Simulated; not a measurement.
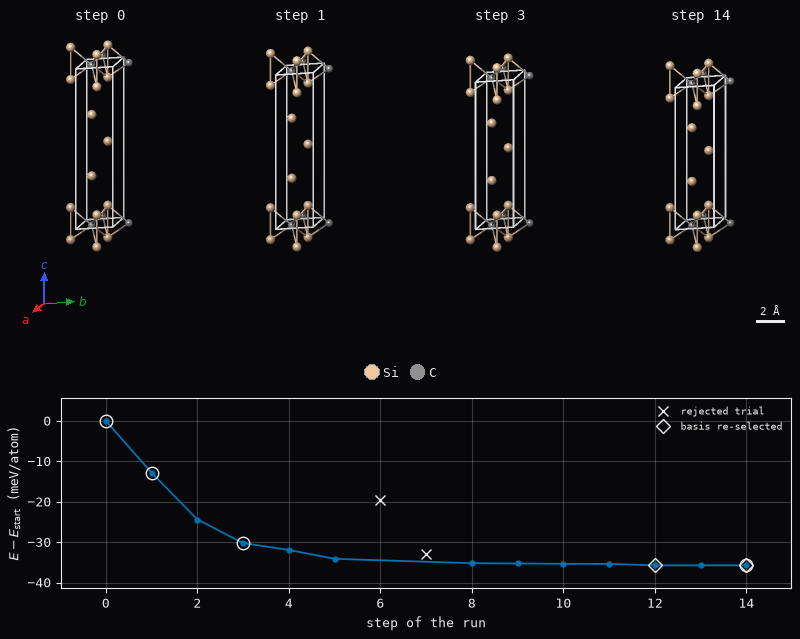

Frames of a relaxation of crystalline Si5C (a generated structure, set up in P-6m2), marked on the history of the run. Style: ball-and-stick. Shown: the cell of the calculation, slightly off an axis.

All numbers below come from DFT PBE, scalar-relativistic, plane waves, PAW. Set-up: plane-wave cutoff 420 eV; k-point mesh 18 × 18 × 4; occupations gaussian; smearing width 0.1 eV; no spin polarisation; cell and atoms relaxed; force threshold 0.01 eV/Å; at most 80 steps.

Describe the path.

Over 10 accepted moves (14 points after the start) the energy falls by 35.7 meV per atom. Largest force component: 0.073 eV/Å at the start, 0.00018 eV/Å at the end. Pressure: 0.14 GPa at the start and 0.00 GPa at the end. The line search rejected the trial steps at points 6, 7 of the run, counted from 0. The SCF was repeated twice at an unchanged geometry on a basis and grid sized afresh for the cell, which shifted the energy by 0.4 meV per atom at most. The largest moves relative to the cell, 0.14 Å, are those of Si atoms. C stays in place. Cell: a = b 2.771 → 2.890 Å (+4.3 %), c 12.060 → 10.681 Å (−11.4 %). Volume −3.7 %. Among the contacts that change: C–Si 2.006 → 2.065 Å, Si–Si 2.421 → 2.433 Å. Among the angles between lasting bonds that change: Si–C–Si 74.2° → 72.2°. The space group stays P-6m2 (No. 187). Energy changes below include the shifts from bases selected anew. From step 0 to 1: Si atoms move most (0.04 Å), volume −2.1 %, energy −12.8 meV per atom. From step 1 to 3: Si atoms move most (0.06 Å), volume −2.0 %, energy −17.4 meV per atom. From step 3 to 14: Si atoms move most (0.06 Å), volume +0.4 %, energy −5.5 meV per atom.

| step | E − E(0), meV/atom | largest force component, eV/Å | pressure, GPa | volume, Å³/atom | note |
| --- | --- | --- | --- | --- | --- |
| 0 | 0.00 | 0.0725 | 0.14 | 13.368 |  |
| 1 | -12.84 | 0.5256 | 0.70 | 13.091 |  |
| 2 | -24.41 | 0.3901 | 3.20 | 12.527 |  |
| 3 | -30.24 | 0.1776 | 1.02 | 12.823 |  |
| 4 | -31.94 | 0.1752 | 0.31 | 12.891 |  |
| 5 | -34.13 | 0.1035 | -0.49 | 12.927 |  |
| 6 | -19.52 | 0.1849 | 0.58 | 12.845 | rejected |
| 7 | -32.93 | 0.0942 | 1.39 | 12.714 | rejected |
| 8 | -35.22 | 0.0355 | -0.17 | 12.884 |  |
| 9 | -35.28 | 0.0094 | 0.00 | 12.871 |  |
| 10 | -35.38 | 0.0136 | 0.01 | 12.869 |  |
| 11 | -35.39 | 0.0061 | 0.00 | 12.868 |  |
| 12 | -35.75 | 0.0052 | 0.02 | 12.868 | same geometry, new basis |
| 13 | -35.75 | 0.0002 | 0.00 | 12.872 |  |
| 14 | -35.75 | 0.0002 | 0.00 | 12.872 | same geometry, new basis |

Limits of the set-up: without a dispersion correction the spacing of layers or molecules that only dispersion holds together is unreliable.

The PBE cell relaxation behind this (6 atoms in its input) took 8.1 min of wall time on one thread of Intel Xeon at 2.5 GHz (Skylake/Cascade Lake), with a peak memory of 0.46 GiB. Launch command: `dft run input.yaml --threads 1 --pin off --max-ram 2560MiB --backend cpu --events-out ev --progress --plain --runs-dir out`. The host was shared with other jobs. The program was a development build.
